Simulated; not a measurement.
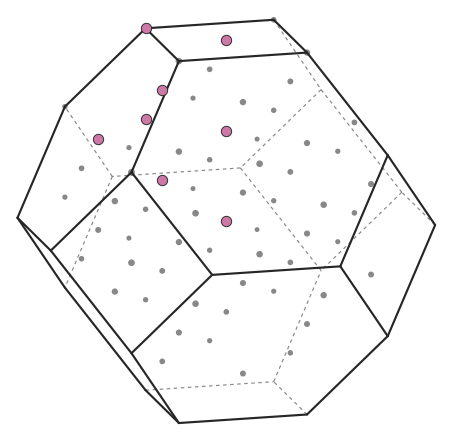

The Γ-centred 4×4×4 k-point mesh of a calculation on Li2Se (DFT, HSE06, plane waves, PAW), folded into the first Brillouin zone of the 3-atom cell that was run; each point of the zone's surface is drawn once. One point of each star is marked in colour. Space group Fm-3m. The structure was generated and need not be a known form of this composition.

```xyz
3
Lattice="0.0000 2.9935 2.9935 2.9935 0.0000 2.9935 2.9935 2.9935 0.0000" Properties=species:S:1:pos:R:3 pbc="T T T"
Se    0.0000    0.0000    0.0000
Li    1.4968    1.4968    1.4968
Li    4.4903    4.4903    4.4903
```

To how many irreducible points do the crystal's point group and time reversal reduce the mesh (magnetic order left aside)?

8 of 64.

List one member of each star with its weight, in the reciprocal vectors of this cell.

```
 k₁   k₂   k₃  weight
  0    0    0       1
1/4  1/4  1/4       8
1/4  1/4    0       6
1/4  1/2  1/4      12
1/2  1/2  1/4      24
1/2  1/2  1/2       4
1/2  1/2    0       3
1/2  3/4  1/4       6
```

How fine is the mesh?

Spacing |bᵢ|/nᵢ = 0.454, 0.454, 0.454 1/Å (2π included).

Timing: the HSE06 single point behind this (3 atoms in its input) took 12 s of wall time on 4 threads (processor not recorded). Command: `dft run input.yaml --threads 4 --pin off --max-ram 3686MiB --backend cpu --events-out ev --progress --plain --runs-dir out`. The program was a development build.
